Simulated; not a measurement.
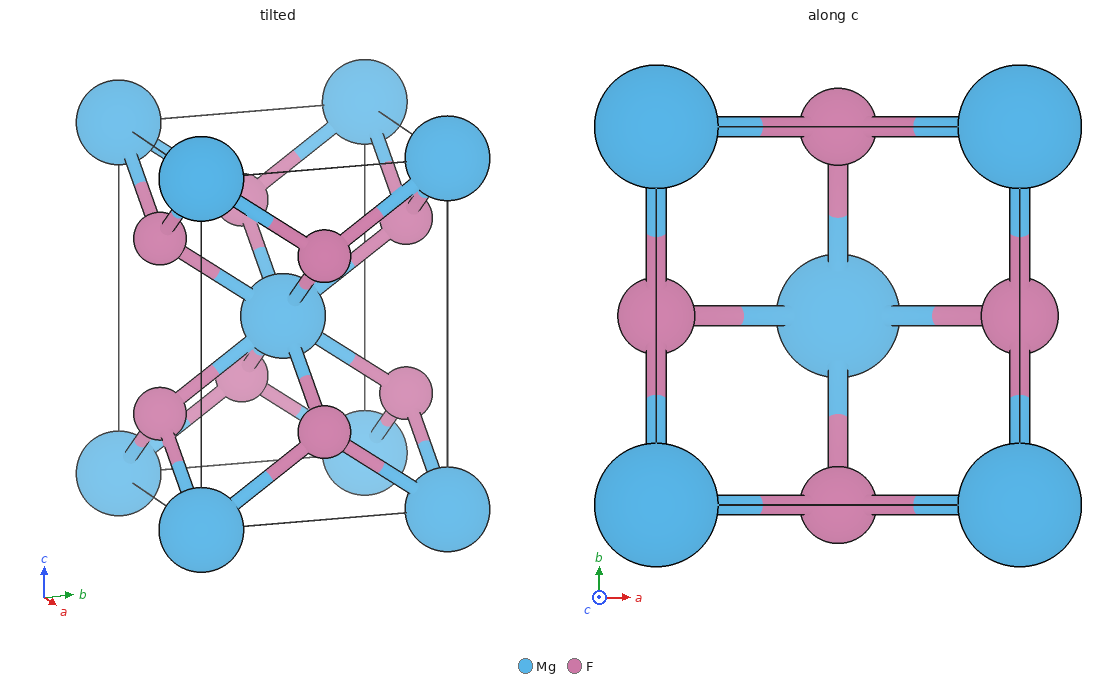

The crystal in a ball-and-stick representation, seen slightly off an axis and along the c axis. The parallelepiped is the conventional unit cell.

MgF2, space group Immm (No. 71), a = 3.411 Å, b = 3.550 Å, c = 4.923 Å, α = 90.00°, β = 90.00°, γ = 90.00°. It goes back to a structure type filled with these elements by a generator (whether the compound takes this form wasn't checked). The cell was then strained or its atoms displaced on purpose. It went into a calculation with the program.

This one geometry was computed with an electronic-structure code (DFT, plane waves, PAW) at three levels of theory: HSE06, r2SCAN and PBE. It was relaxed with r2SCAN and then strained.

Which level gives the highest pressure at this volume, and what does that say about its equilibrium volume?

Answer. Highest: PBE (5.4 GPa), which points to the largest equilibrium volume. Lowest, with the smallest volume: r2SCAN (0.1 GPa). Levels within 0.5 GPa of each other can't be told apart.

How does the band gap change with the level of theory?

Answer. PBE: a gap of 6.50 eV, indirect; r2SCAN: a gap of 7.35 eV, indirect; HSE06: a gap of 8.71 eV, indirect.

Collect the results in a table.

Answer.
| level | cutoff (eV) | k-mesh of the run's cell | gap (eV) | pressure (GPa) |
| --- | --- | --- | --- | --- |
| HSE06 | 420 | 6×6×6 | 8.71 | 1.0 |
| r2SCAN | 500 | 10×10×10 | 7.35 | 0.1 |
| PBE | 420 | 10×10×10 | 6.50 | 5.4 |

Gaps are taken on the k-mesh, the band path or extra points of each run.

Wall-clock times with 3 atoms in the input: PBE single point, 1.5 s; r2SCAN single point, 3.3 s; HSE06 single point, 16 s. They ran on 4 threads of Arm Neoverse V1. Launch command: `dft run input.yaml --threads 4 --pin off --max-ram 4608MiB --backend cpu --events-out ev --progress --plain --runs-dir out`. This isn't a like-for-like benchmark. The hosts were shared with other jobs. The program was a development build.
